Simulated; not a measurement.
Consider MnIr.

Input

```
crystal:
  lattice:
    - [0.0, 2.6127293782, 2.6127293782]
    - [2.6127293782, 0.0, 2.6127293782]
    - [2.6127293782, 2.6127293782, 0.0]
  atoms:
    - { symbol: Mn, position: [0.0, 0.0, 0.0] }
    - { symbol: Ir, position: [0.25, 0.25, 0.25] }
basis:
  ecutwfc: 500
kpoints:
  mp_grid: { grid: [18, 18, 18] }
hamiltonian:
  xc: r2scan
scf:
  occupations: { method: gaussian, width: 0.1 }
output:
  forces: true
  stress: true
  eigenvalues: true
  write_density: true
  write_potential: true
  elf: true
  volumetric_format: npy
relax:
  adjacent_minimum: "off"
  f_tol: 0.01
  max_steps: 80
  cell: { stress_tol: 0.05 }
```

Command:

```sh
dft run input.yaml --threads 1 --pin off --max-ram 3072MiB --backend cpu --events-out ev --progress --plain --runs-dir out
```

Below, planes, directions and counts refer to the conventional cell (a = 5.23 Å, b = 5.23 Å, c = 5.23 Å, α = 90.00°, β = 90.00°, γ = 90.00°).

The fields are those of the run's last geometry, not of the input's.

Space group F-43m; started from the zinc blende_216 prototype, which need not be the ambient phase; computed without spin polarisation.

All numbers below come from DFT r2SCAN, scalar-relativistic, plane waves, PAW.

> Predict the valence pseudo-density and electron localisation function between the atoms.

Mn–Ir (2.26 Å): ρ at the midpoint is about 0.85 e/Å³; the ELF is about 0.45 at the midpoint.

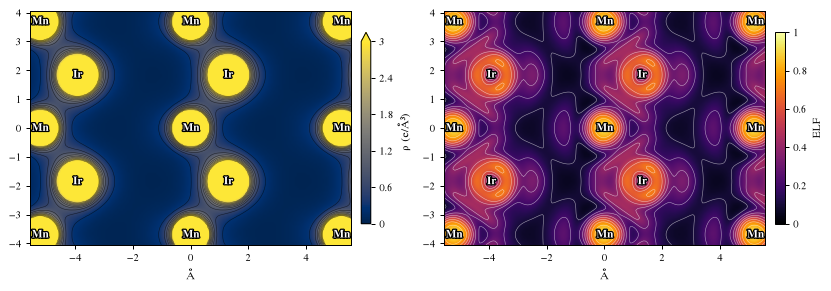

Computed valence pseudo-density and electron localisation function on the (011) plane of the conventional cell, in this order. 

In a PAW calculation such maps are meaningful between the atoms, not at the nuclei.

Timing: the r2SCAN cell relaxation behind this (2 atoms in its input) took 82 s of wall time on one thread of Arm Neoverse V2, with a peak memory of 0.56 GiB. The host was shared, so the time is rough. The program was a development build.
